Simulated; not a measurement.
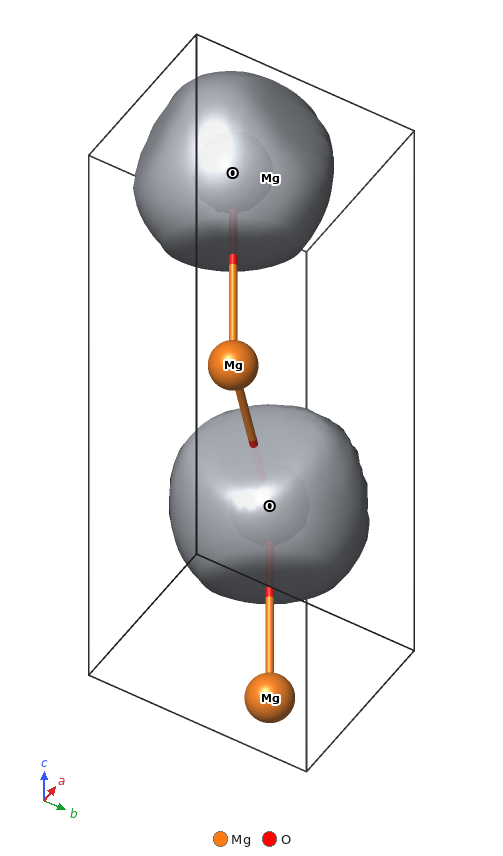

Figure. MgO. Isosurface of the electron localisation function at 0.7 (grey), seen at an oblique angle. Only the valence region is drawn (cores and ρ < 0.01 e/Å³ removed). Sticks mark near contacts.

Space group P6₃mc; started from the wurtzite prototype, which need not be the ambient phase; changed on purpose from its base cell (epitaxial xy strain -5.0%); computed pressure about 8 GPa in this cell.

All numbers below come from DFT, HSE06, plane waves, PAW.

Question: Identify the bonds, lone pairs and shells in this picture.

Answer: At this value the surface marks out two regions wrapped around O (the valence shell of each), counted in one cell of 4 atoms. Regions shared between cells count once.

Values along some short contacts:
Mg–O (1.93 Å): the ELF peaks at about 0.85 in the valence shell of O, 0.7 Å from its nucleus, and is about 0.35 at the midpoint; a largely ionic contact.

Timing: the HSE06 single point behind this (4 atoms in its input) needed 2.7 min on 2 threads (processor not recorded). The command was `dft run input.yaml --threads 2 --pin off --max-ram 2211MiB --backend cpu --events-out ev --progress --plain --runs-dir out`. The program was a development build.
